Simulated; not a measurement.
Geometry optimisation.

Program: an electronic-structure code.

```
crystal:
  lattice:
    - [2.5869034474, 0.0, 0.0]
    - [-1.2934517237, 2.2403241026, 0.0]
    - [0.0, 0.0, 2.4171379086]
  atoms:
    - { symbol: Rh, position: [0.0, 0.0, 0.0] }
basis:
  ecutwfc: 500
kpoints:
  mp_grid: { grid: [9, 9, 8] }
hamiltonian:
  xc: r2scan
scf:
  occupations: { method: gaussian, width: 0.1 }
  lower_state_search: "off"
output:
  forces: true
  stress: true
  eigenvalues: true
relax:
  adjacent_minimum: "off"
  f_tol: 0.04
  max_steps: 70
  cell: { stress_tol: 0.4 }
```

### How does the optimisation go?

The optimisation met its thresholds at geometry 5, counting the start as the first. The energy fell by about 59 meV/atom from the first step to the last. All forces vanish by symmetry, so only the cell moves. The volume grows from 14.0 to 14.9 Å³ per atom (+7 %), overshooting to 15.3 at step 2, as the pressure goes from 17 GPa to about 0 GPa.

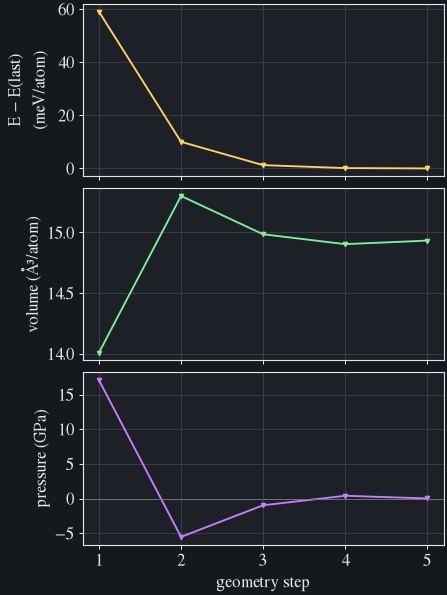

History of the run, step by step. Atoms and cell relax. A closing SCF on a freshly chosen basis isn't drawn.

Cost: the r2SCAN cell relaxation behind this took 12 s on one thread (processor not recorded). The program was a development build.
